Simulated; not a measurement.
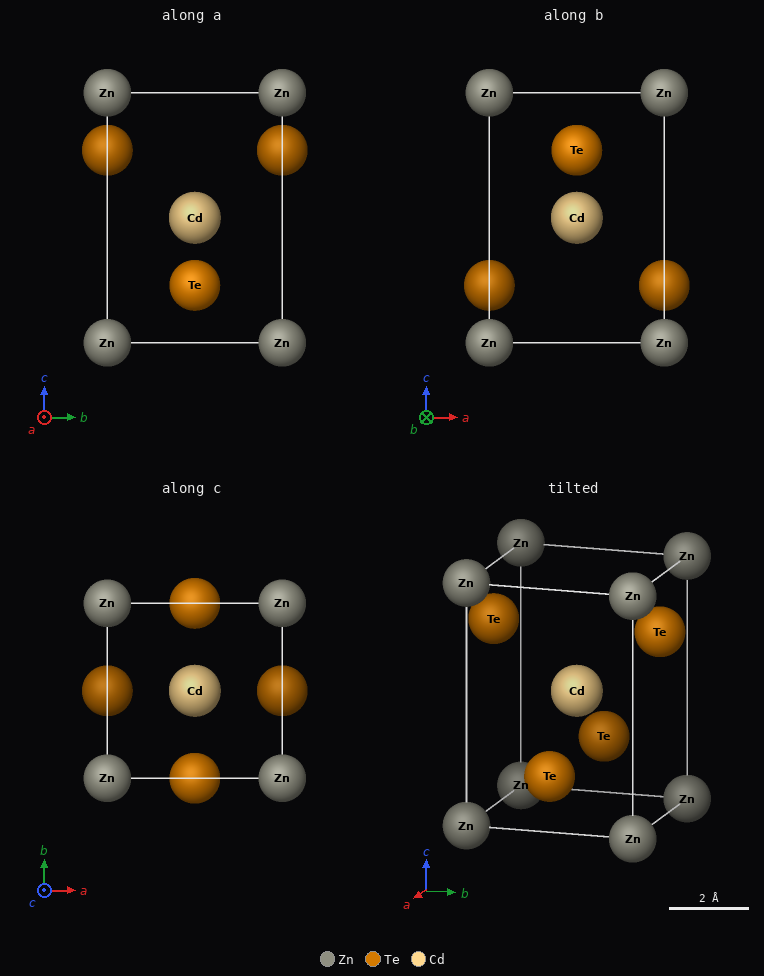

The crystal in a spheres-only representation, seen along the a axis, along the b axis, along the c axis and slightly off an axis. The wireframe shows the conventional unit cell.

Lattice parameters: a = 4.464 Å, b = 4.464 Å, c = 6.382 Å, α = 90.00°, β = 90.00°, γ = 90.00°.

Reconstruct the structure as a table of Wyckoff sites, with free fractional coordinates to two decimals.

Answer. Space group P-4m2 (No. 115).
```
atom  site     x     y     z
  Zn    1a  0.00  0.00  0.00
  Te    2g  0.00  0.50  0.23
  Cd    1c  0.50  0.50  0.50
```

The initial geometry was a structure type filled with these elements by a generator (whether the compound takes this form wasn't checked). Earlier steps of the study may have refined or changed the cell and positions. The program was used for an electronic-structure calculation on it.

Time and hardware: the PBE0 single point behind this (4 atoms in its input) took 2.5 min of wall time on 2 threads of Arm Neoverse V2. The host was shared, so the time is rough. The program was a development build.
